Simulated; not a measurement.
**Single-point calculation, with input and output: KErS₂**

KErS₂ (R-3m, 4 atoms in the cell), computed with DFT PBE+U+J, spin-orbit coupling, plane waves, PAW, U = 2 eV, J = 0.9 eV on Er atom 2 f.

The structure was built on a prototype by a generator; it need not be a known phase. The run did not end well. It belongs to a series of runs on one base structure; here: random orbitals: pairs, high filling.

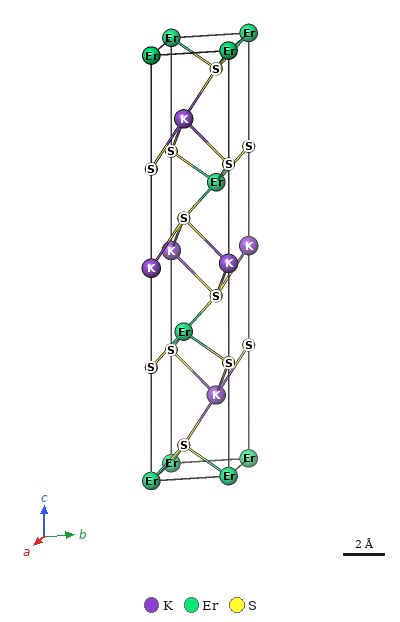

Figure 1. The structure as given in the input (ball-and-stick view of the cell 3 times as large as that of the calculation, set on its symmetry axes, seen slightly off an axis). Near neighbours in the crystal (not all of them lie inside the picture): K has 6 S at 3.18 Å; Er has 6 S at 2.73 Å; S has 3 Er at 2.73 Å and 3 K at 3.18 Å.

Input file:
```yaml
crystal:
  lattice:
    - [2.00038898, 1.15492512, 7.26217536]
    - [-2.00038898, 1.15492512, 7.26217536]
    - [0.0, -2.30985024, 7.26217536]
  atoms:
    - { symbol: K, position: [0.5, 0.5, 0.5] }
    - { symbol: Er, position: [0.0, 0.0, 0.0], spin: 3.0, spin_axis: [0.707107, 0.707107, 0.0] }
    - { symbol: S, position: [0.2667, 0.2667, 0.2667] }
    - { symbol: S, position: [0.7333, 0.7333, 0.7333] }
basis:
  ecutwfc: 420
  ecutrho_ratio: 4
kpoints:
  mp_grid: { grid: [6, 6, 6] }
hamiltonian:
  xc: pbe
  hubbard:
    sites:
      - { site: 1, l: f, u: 2.0, j: 0.9, starting_ns: [{ occupation_matrix: s1 }] }
    double_counting: amf
    occupation_matrices:
      s1:
        spinor_matrix:
          - [[0.61294, 0.0], [-0.20521, 0.0], [0.0, 0.0], [0.0, 0.0], [0.0, 0.0], [0.0, 0.0], [0.0, 0.0], [0.25248, -0.25248], [0.1451, -0.1451], [0.0, 0.0], [0.0, 0.0], [0.0, 0.0], [0.0, 0.0], [0.0, 0.0]]
          - [[-0.20521, 0.0], [0.85206, 0.0], [0.0, 0.0], [0.0, 0.0], [0.0, 0.0], [0.0, 0.0], [0.0, 0.0], [0.1451, -0.1451], [0.08339, -0.08339], [0.0, 0.0], [0.0, 0.0], [0.0, 0.0], [0.0, 0.0], [0.0, 0.0]]
          - [[0.0, 0.0], [0.0, 0.0], [0.7325, 0.0], [0.0, 0.0], [0.0, 0.0], [0.2375, 0.0], [0.0, 0.0], [0.0, 0.0], [0.0, 0.0], [0.16794, -0.16794], [0.0, 0.0], [0.0, 0.0], [-0.16794, 0.16794], [0.0, 0.0]]
          - [[0.0, 0.0], [0.0, 0.0], [0.0, 0.0], [0.495, 0.0], [0.0, 0.0], [0.0, 0.0], [0.0, 0.0], [0.0, 0.0], [0.0, 0.0], [0.0, 0.0], [0.33588, -0.33588], [0.0, 0.0], [0.0, 0.0], [0.0, 0.0]]
          - [[0.0, 0.0], [0.0, 0.0], [0.0, 0.0], [0.0, 0.0], [0.97, 0.0], [0.0, 0.0], [0.0, 0.0], [0.0, 0.0], [0.0, 0.0], [0.0, 0.0], [0.0, 0.0], [0.0, 0.0], [0.0, 0.0], [0.0, 0.0]]
          - [[0.0, 0.0], [0.0, 0.0], [0.2375, 0.0], [0.0, 0.0], [0.0, 0.0], [0.7325, 0.0], [0.0, 0.0], [0.0, 0.0], [0.0, 0.0], [-0.16794, 0.16794], [0.0, 0.0], [0.0, 0.0], [0.16794, -0.16794], [0.0, 0.0]]
          - [[0.0, 0.0], [0.0, 0.0], [0.0, 0.0], [0.0, 0.0], [0.0, 0.0], [0.0, 0.0], [0.97, 0.0], [0.0, 0.0], [0.0, 0.0], [0.0, 0.0], [0.0, 0.0], [0.0, 0.0], [0.0, 0.0], [0.0, 0.0]]
          - [[0.25248, 0.25248], [0.1451, 0.1451], [0.0, 0.0], [0.0, 0.0], [0.0, 0.0], [0.0, 0.0], [0.0, 0.0], [0.61294, 0.0], [-0.20521, 0.0], [0.0, 0.0], [0.0, 0.0], [0.0, 0.0], [0.0, 0.0], [0.0, 0.0]]
          - [[0.1451, 0.1451], [0.08339, 0.08339], [0.0, 0.0], [0.0, 0.0], [0.0, 0.0], [0.0, 0.0], [0.0, 0.0], [-0.20521, 0.0], [0.85206, 0.0], [0.0, 0.0], [0.0, 0.0], [0.0, 0.0], [0.0, 0.0], [0.0, 0.0]]
          - [[0.0, 0.0], [0.0, 0.0], [0.16794, 0.16794], [0.0, 0.0], [0.0, 0.0], [-0.16794, -0.16794], [0.0, 0.0], [0.0, 0.0], [0.0, 0.0], [0.7325, 0.0], [0.0, 0.0], [0.0, 0.0], [0.2375, 0.0], [0.0, 0.0]]
          - [[0.0, 0.0], [0.0, 0.0], [0.0, 0.0], [0.33588, 0.33588], [0.0, 0.0], [0.0, 0.0], [0.0, 0.0], [0.0, 0.0], [0.0, 0.0], [0.0, 0.0], [0.495, 0.0], [0.0, 0.0], [0.0, 0.0], [0.0, 0.0]]
          - [[0.0, 0.0], [0.0, 0.0], [0.0, 0.0], [0.0, 0.0], [0.0, 0.0], [0.0, 0.0], [0.0, 0.0], [0.0, 0.0], [0.0, 0.0], [0.0, 0.0], [0.0, 0.0], [0.97, 0.0], [0.0, 0.0], [0.0, 0.0]]
          - [[0.0, 0.0], [0.0, 0.0], [-0.16794, -0.16794], [0.0, 0.0], [0.0, 0.0], [0.16794, 0.16794], [0.0, 0.0], [0.0, 0.0], [0.0, 0.0], [0.2375, 0.0], [0.0, 0.0], [0.0, 0.0], [0.7325, 0.0], [0.0, 0.0]]
          - [[0.0, 0.0], [0.0, 0.0], [0.0, 0.0], [0.0, 0.0], [0.0, 0.0], [0.0, 0.0], [0.0, 0.0], [0.0, 0.0], [0.0, 0.0], [0.0, 0.0], [0.0, 0.0], [0.0, 0.0], [0.0, 0.0], [0.97, 0.0]]
    ns_hold: { iters: 5 }
scf:
  occupations: { method: gaussian, width: 0.05 }
  lower_state_search: "off"
  max_iter: 150
output:
  forces: true
  stress: true
  eigenvalues: true
  populations: true
  hubbard: { sites: [{ site: 1, l: f }] }
magnetization:
  noncollinear: true
  spin_orbit: true
```

Hardware: 4 threads of Arm Neoverse N1, 54 GiB of memory available, shared host.

Launch command:
```bash
dft run input.yaml --threads 4 --pin off --max-ram 6144MiB --backend cpu --events-out ev --progress --plain --runs-dir out
```

Output:
```
Warning: output.stress: scf.convergence.dr2_threshold = 1e-7 eV (the SCF's general default) is looser than the 4e-10 eV advised for a printed stress (1e-10 eV for each atom of the cell: 4). What an SCF threshold leaves in a stress goes as its square root, and in the free energy as the threshold itself, and one threshold admits the most on a small cell: of the crystals measured, under no hybrid functional and no lock of the moments, on runs that ended without the residual-converged pass, on stresses that held no estimate of that error, the worst erred by over 100 MPa in a component at 1e-7 eV an atom and by under 5 at 1e-10. Set scf.convergence.dr2_threshold to 4e-10 eV or tighter. The threshold is an SCF's pass mark: one that does not reach it within its budget of iterations ends unconverged, or closes short of it on a stop that the run arms, and scf.convergence.dr2_threshold's page says what that costs each kind of run
basis.fft_grid_basis auto: the FFT boxes are laid along the combinations [[1, 0, -1], [0, 1, -1], [0, 0, 1]] of the cell's own vectors, 4.001, 4.001 and 7.621 Å long. The dense box has 27×27×54 points. Along the cell's own vectors, as sized, it would have 54×54×54, 4.00 times as many. basis.fft_grid_basis: typed keeps the cell's own vectors: state it where this run's energies or levels are differenced outside the engine with another run's, or held beside a run that keeps those vectors.
K: projections on atomic orbitals take those of the free atom [Ne] 3s2 3p6 4s1, of charge +0.00 (hamiltonian.pseudopotentials.projection_atoms); the dataset's partial waves leave at most 5.3e-11 of an orbital's norm unspanned inside its sphere
Er: projections on atomic orbitals take those of the free atom [Kr 4d10] 4f12 5s2 5p6 5d0 6s2, of charge +0.00 (hamiltonian.pseudopotentials.projection_atoms); the dataset's partial waves leave at most 2.3e-4 of an orbital's norm unspanned inside its sphere
S: projections on atomic orbitals take those of the free atom [Ne] 3s2 3p4, of charge +0.00 (hamiltonian.pseudopotentials.projection_atoms); the dataset's partial waves leave at most 1.5e-11 of an orbital's norm unspanned inside its sphere
Engine: dft, aarch64-unknown-linux-gnu
Pseudopotentials: kind: paw_fr
Pseudopotential: K, paw_fr, valence charge 9, recommended cutoff 420 eV (normal), K.paw#standard-fr
Pseudopotential: Er, paw_fr, valence charge 22, recommended cutoff 420 eV (normal), Er.paw#standard-fr
Pseudopotential: S, paw_fr, valence charge 6, recommended cutoff 420 eV (normal), S.paw#standard-fr
Functional definition: PBE
  parameter kappa = 0.804
  parameter beta = 0.06672455060314922
  exchange = pbe_x(kappa = kappa, mu = beta*pi^2/3)
  correlation = pbe_c(beta = beta)
Crystal: 4 atoms, lattice volume = 100.667 Å³
Basis set: ecut = 420 eV, 1987 PW (Γ), FFT grids on a1−a3, a2−a3, a3, exchange–correlation on 54×54×108 points (8 copies of the dense FFT grid, shifted against one another)
Bands: 52, of which v1, the nominal top of the filled ones, is band 43 counted from 1 (42 counted from 0)
Symmetry: 2 space group operations
Magnetic group: BNS 2.4 (UNI 4), of the structure as read, at distance tolerance 4.7e-5 Å
k-points: 112 of 216
Projection manifold: j_resolved (fully-relativistic pseudo-atomic orbitals)
Non-local potential: K, projectors of the file, l = 0: 3, l = 1: 4, l = 2: 4
Non-local potential: Er, projectors of the file, l = 0: 3, l = 1: 4, l = 2: 4, l = 3: 6
Non-local potential: S, projectors of the file, l = 0: 2, l = 1: 4, l = 2: 4
PAW form: soft (Blöchl's): semilocal exchange-correlation on the pseudo side does not see the compensation charge
PAW one-centre angular grid: K, 110 points (default); XC on 64 Gauss nodes
PAW one-centre angular grid: Er, 590 points (default); XC on 64 Gauss nodes
PAW one-centre angular grid: S, 110 points (default); XC on 64 Gauss nodes
Initial density: superposition of atomic densities (chi_scale 0.1, normalization cell, long waves kept (reshape's long-wave potential 0.06 eV rms))
Starting moments: Σ|m| = 3 μB on 1 of 4 sites
Initial wavefunctions: pseudopotential atomic-orbital guess
Functional: x = pbe(κ = 0.804, μ = 0.2195149727645171), c = pbe(β = 0.06672455060314922)
iter 1 solved again at ethr=1.87e-3 eV; its pass at ethr=3.10e-3 eV (dr2=8.02e-1 eV) is discarded
SCF iter   1: F=—  HF=-15450.573236 eV  |F-HF|=—  |Δ(HF+E_count)|=         —  Δρ=4.27e-2  dr2=8.07e-1  dr2_m=8.32e-1  ethr=1.87e-3  |M|=2.63e0 ∫|m|=2.64e0 μB  |m|>n=0.0e0 m-floor=0.0e0 τ_xc=1.1e-15 mc-row=0.0e0  β_m=0.30  ⟨swp⟩=1.6  Hψ=37027  notcnv=0
preconditioner: auto → Kerker (q_TF=auto, 2.368 Å⁻¹)  [metal: Δε(μ)=0.002 eV  Ē_g=9.789 eV  σ=0.050 eV  W_gap=0.03  n_scr=28 (ndim 8)  ℏωp=22.5 eV  f_vac=0.000  D(μ)=5.11/eV (n_scr^D=42)]
spin=Noncollinear: Kerker preconditioning applied to the charge; magnetization (m_x, m_y, m_z) channels mix plain (no charge-response kernel on spin).
SCF iter   2: F=—  HF=-15451.068969 eV  |F-HF|=—  |Δ(HF+E_count)|=   4.96e-1  Δρ=4.38e-2  dr2=6.65e-1  dr2_m=8.45e-1  ethr=1.87e-3  |M|=2.74e0 ∫|m|=2.78e0 μB  |m|>n=0.0e0 m-floor=0.0e0 τ_xc=4.9e-3 mc-row=0.0e0  β_m=1.00  ⟨swp⟩=3.1  Hψ=7758  notcnv=0  defer=14
preconditioner: auto → Resta (q_TF=auto, 2.368 Å⁻¹)  ε∞=6.2  [insulator: Δε(μ)=0.131 eV  Ē_g=9.873 eV  σ=0.050 eV  W_gap=0.86  n_scr=28 (ndim 8)  ℏωp=22.5 eV  f_vac=0.000  D(μ)=0.10/eV (n_scr^D=0)  ε∞_Penn≈6.2]
spin=Noncollinear: Resta preconditioning applied to the charge; magnetization (m_x, m_y, m_z) channels mix plain (no charge-response kernel on spin).
SCF iter   3: F=—  HF=-15451.198270 eV  |F-HF|=—  |Δ(HF+E_count)|=   1.29e-1  Δρ=1.86e-2  dr2=3.63e-1  dr2_m=4.16e-2  ethr=1.55e-3  |M|=2.62e0 ∫|m|=2.65e0 μB  |m|>n=0.0e0 m-floor=0.0e0 τ_xc=4.3e-3 mc-row=0.0e0  β_m=0.30  ⟨swp⟩=3.1  Hψ=12545  notcnv=0  defer=395
SCF iter   4: F=—  HF=-15451.504321 eV  |F-HF|=—  |Δ(HF+E_count)|=   3.06e-1  Δρ=1.20e-2  dr2=1.60e-1  dr2_m=2.93e-2  ethr=8.44e-4  |M|=2.74e0 ∫|m|=2.77e0 μB  |m|>n=0.0e0 m-floor=0.0e0 τ_xc=4.4e-3 mc-row=0.0e0  β_m=1.00  ⟨swp⟩=3.0  Hψ=11307  notcnv=0  defer=407
SCF iter   5: F=—  HF=-15451.621150 eV  |F-HF|=—  |Δ(HF+E_count)|=   1.17e-1  Δρ=1.11e-2  dr2=1.37e-1  dr2_m=1.63e-3  ethr=3.72e-4  |M|=2.73e0 ∫|m|=2.77e0 μB  |m|>n=0.0e0 m-floor=0.0e0 τ_xc=4.1e-3 mc-row=0.0e0  β_m=1.00  ⟨swp⟩=3.2  Hψ=7750  notcnv=0  defer=410
SCF iter   6: F=—  HF=-15451.681972 eV  |F-HF|=—  |Δ(HF+E_count)|=   6.08e-2  Δρ=2.66e-3  dr2=3.37e-3  dr2_m=2.98e-3  ethr=3.19e-4  |M|=2.73e0 ∫|m|=2.77e0 μB  |m|>n=0.0e0 m-floor=0.0e0 τ_xc=3.9e-3 mc-row=0.0e0  β_m=0.30  ⟨swp⟩=3.3  Hψ=11373  notcnv=0  defer=410
Mixer restart at iter 6: flushing history
SCF iter   7: F=—  HF=-15451.995560 eV  |F-HF|=—  |Δ(HF+E_count)|=         —  Δρ=6.55e-3  dr2=5.65e-3  dr2_m=1.89e-2  ethr=7.85e-6  |M|=2.65e0 ∫|m|=2.69e0 μB  |m|>n=0.0e0 m-floor=0.0e0 τ_xc=3.8e-3 mc-row=0.0e0  β_m=0.30  ⟨swp⟩=2.0  Hψ=11883  notcnv=0  defer=410
SCF iter   8: F=—  HF=-15452.214560 eV  |F-HF|=—  |Δ(HF+E_count)|=   2.19e-1  Δρ=1.02e-2  dr2=6.08e-3  dr2_m=4.45e-2  ethr=7.85e-6  |M|=2.57e0 ∫|m|=2.61e0 μB  |m|>n=0.0e0 m-floor=0.0e0 τ_xc=3.7e-3 mc-row=0.0e0  β_m=0.30  ⟨swp⟩=2.0  Hψ=10575  notcnv=0  defer=410
SCF iter   9: F=—  HF=-15452.378769 eV  |F-HF|=—  |Δ(HF+E_count)|=   1.64e-1  Δρ=1.23e-2  dr2=2.66e-2  dr2_m=6.47e-2  ethr=7.85e-6  |M|=2.48e0 ∫|m|=2.54e0 μB  |m|>n=0.0e0 m-floor=0.0e0 τ_xc=3.8e-3 mc-row=0.0e0  β_m=0.30  ⟨swp⟩=2.0  Hψ=11836  notcnv=0  defer=410
SCF iter  10: F=—  HF=-15452.488374 eV  |F-HF|=—  |Δ(HF+E_count)|=   1.10e-1  Δρ=1.50e-2  dr2=4.53e-3  dr2_m=9.81e-2  ethr=7.85e-6  |M|=2.39e0 ∫|m|=2.46e0 μB  |m|>n=0.0e0 m-floor=0.0e0 τ_xc=3.9e-3 mc-row=0.0e0  β_m=0.30  ⟨swp⟩=2.9  Hψ=11019  notcnv=0  defer=410
```

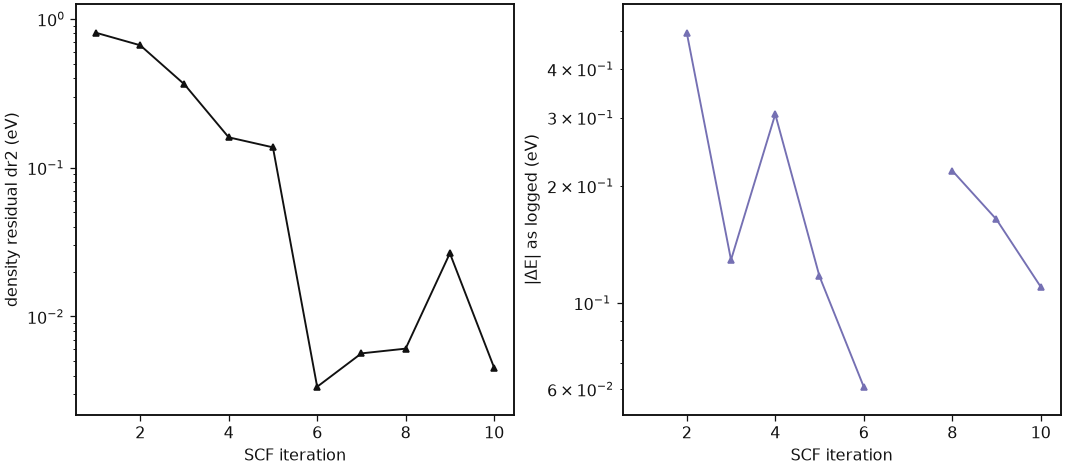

Figure 2. Convergence of the self-consistent field: density residual dr2 and size of the energy change against the SCF iteration. The run ended after 10 iterations.

```
Error: SIGTERM received: cancelled by the caller after 10 completed SCF iterations
```

What the run reported:

| quantity | value |
| --- | --- |
| outcome | stopped at the time limit |
| space group (tolerance 0.01 Å) | R-3m (166) |
| wall time | 85 s (CPU time 5.6 min) |
| peak memory | 1.8 GiB |

Diagnosis:

The run was cut off by its time limit, so the output is incomplete. The program warns: the SCF threshold is looser than advised for the printed stress.
